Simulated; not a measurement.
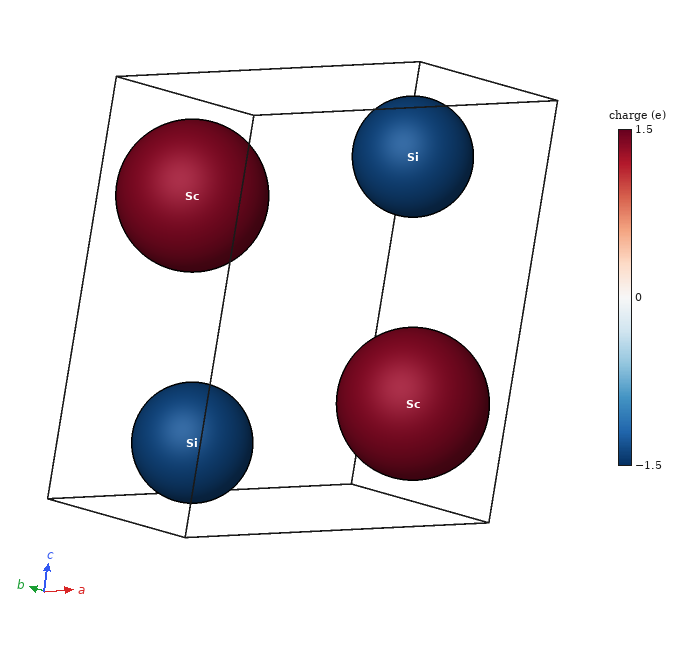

Spheres-only representation of a periodic structure, projected slightly off an axis. The cell (the run's own, in a reduced setting) is outlined; an atom on or near a face, edge or corner is repeated at each equivalent position. The atoms of this ScSi cell are coloured by their Bader charge.

The calculation used DFT PBE, scalar-relativistic, plane waves, PAW, with a kinetic-energy cutoff of 420 eV, k-points about 0.17 Å⁻¹ apart, Gaussian smearing of 0.05 eV, no spin polarisation.

### Interpret the colouring.

Most positive: Sc; most negative: Si. Charges: about Sc +1.4 e; Si -1.4 e.

Provenance: a structure type filled with these elements by a generator (whether the compound takes this form wasn't checked). Earlier steps of the study, as a rule a relaxation of our own, may have changed the cell and positions, so they can lie some per cent off the listed ones. It was run through an electronic-structure code as a DFT input.

The PBE single point behind this (4 atoms in its input) took 46 s of wall time on 2 threads of Arm Neoverse V2, with a peak memory of 0.83 GiB. The host was shared, and the program was a development build.
